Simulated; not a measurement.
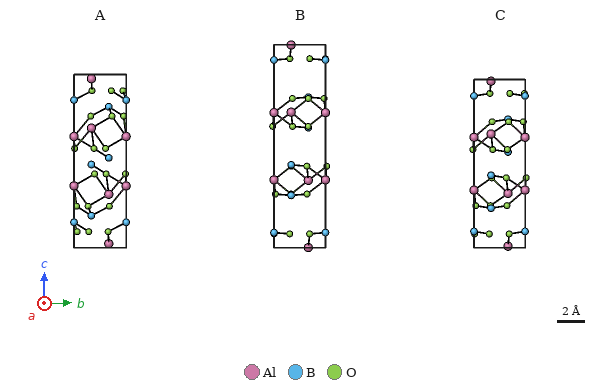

3 geometries from one relaxation of solid AlBO3 (built on the NaNbO3-148 type type), in shuffled order. The picture is a ball-and-stick view of the conventional cell (3 times the calculation's cell), seen along the a axis. Lengths and directions refer to the drawn axes.

Computed with DFT, PBEsol, plane waves, PAW. Settings: plane-wave cutoff 420 eV; k-point mesh 6 × 6 × 6; occupations fermi dirac; smearing width 0.03 eV; no spin polarisation; cell and atoms relaxed; force threshold 0.01 eV/Å; at most 120 steps.

Order the frames from highest to lowest energy.

Answer. A, C, B. They are steps 0, 6, 29, at +613 meV per atom, +88.5 meV per atom relative to the last. The largest moves relative to the cell, 1.12 Å, are those of B atoms. By element the largest moves are B 1.12 Å, O 0.45 Å, Al 0.36 Å. The volume changes by +14.1 %, with a = b 4.611 → 4.550 Å (−1.3 %), c 13.274 → 15.557 Å (+17.2 %). Some distances before and after: B–B 3.915 → 2.339 Å, B–O 1.848 → 3.342 Å, B–O 1.638 → 1.400 Å, Al–O 2.084 → 1.914 Å. Among the angles between lasting bonds that change: O–Al–O 70.0° → 90.9°, Al–O–B 140.4° → 120.1°, O–B–O 102.2° → 119.5°. The space group stays R-3 (No. 148). The energy falls by 613 meV per atom in 22 accepted moves (29 points after the start). Largest force component: 1.9 eV/Å at the start, 0.00063 eV/Å at the end. The pressure goes from −26.16 to 0.01 GPa. The line search rejected the trial steps at points 8, 18 of the run, counted from 0. At 5 points the geometry stayed and the basis and grid were re-selected for the new cell (energy shift of 8.8 meV per atom at most each time). Cost: 3.3 min on 4 threads of Intel(R) Xeon(R) Processor @ 2.50GHz (Skylake/Cascade Lake), with other jobs on the host, peak memory 0.51 GiB.
